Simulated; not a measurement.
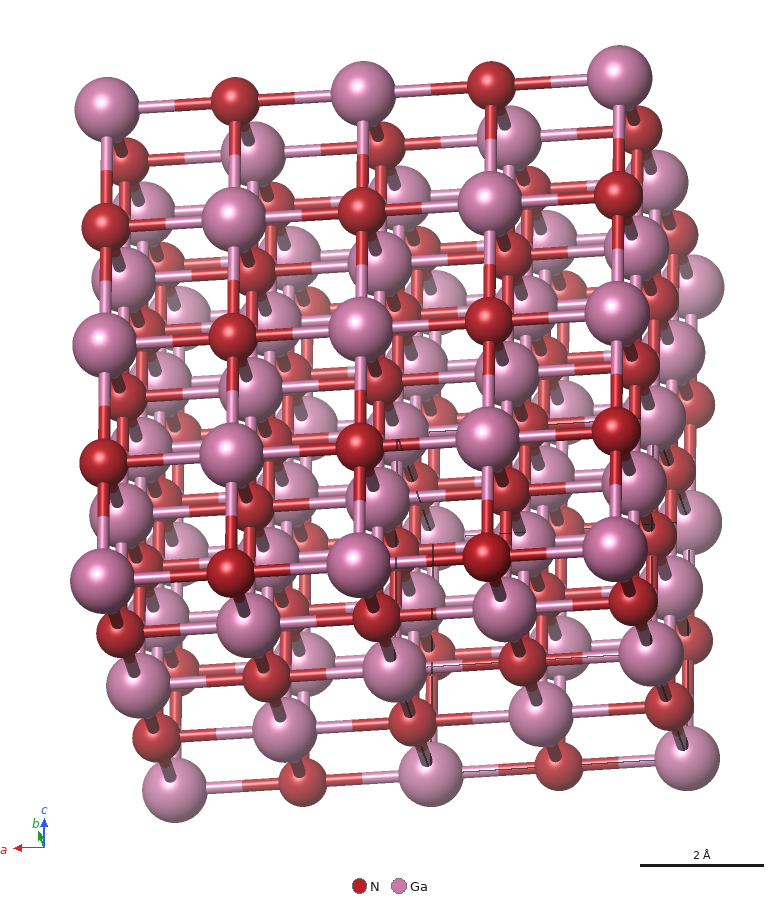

View from a general direction, drawn as a ball-and-stick model. A block of 2×2×2 cells is shown, with one drawn cell (a repeat of the simulation cell) in solid outline.

GaN, a = 4.24 Å, b = 4.24 Å, c = 4.24 Å, α = 90.50°, β = 90.50°, γ = 90.50°.

Theory: DFT, r2SCAN with spin-orbit coupling, plane waves, PAW. Numerical settings: a 500 eV plane-wave basis, k-points about 0.26 Å⁻¹ apart, Fermi-Dirac smearing of 0.02 eV, no moments seeded, so the run stays non-magnetic, spinor wavefunctions.

Question: Metal or not?

Answer: A semiconductor at this level, with a gap of 1.01 eV, indirect; the smallest direct gap is 3.04 eV.

Question: How far is the cell from zero pressure?

Answer: The computed pressure is -4.0 GPa (stretched: it would shrink).

The starting point was a structure type filled with these elements by a generator (whether the compound takes this form wasn't checked). The cell was then strained or its atoms displaced on purpose. The program was used for an electronic-structure calculation on it.

Run time: the run behind this (2 atoms in its input) took 27 s of wall time on one NVIDIA H100 GPU, with 2 threads of AMD EPYC 7R13 (Zen 3). The host was shared, so the time is rough. The program was a development build.
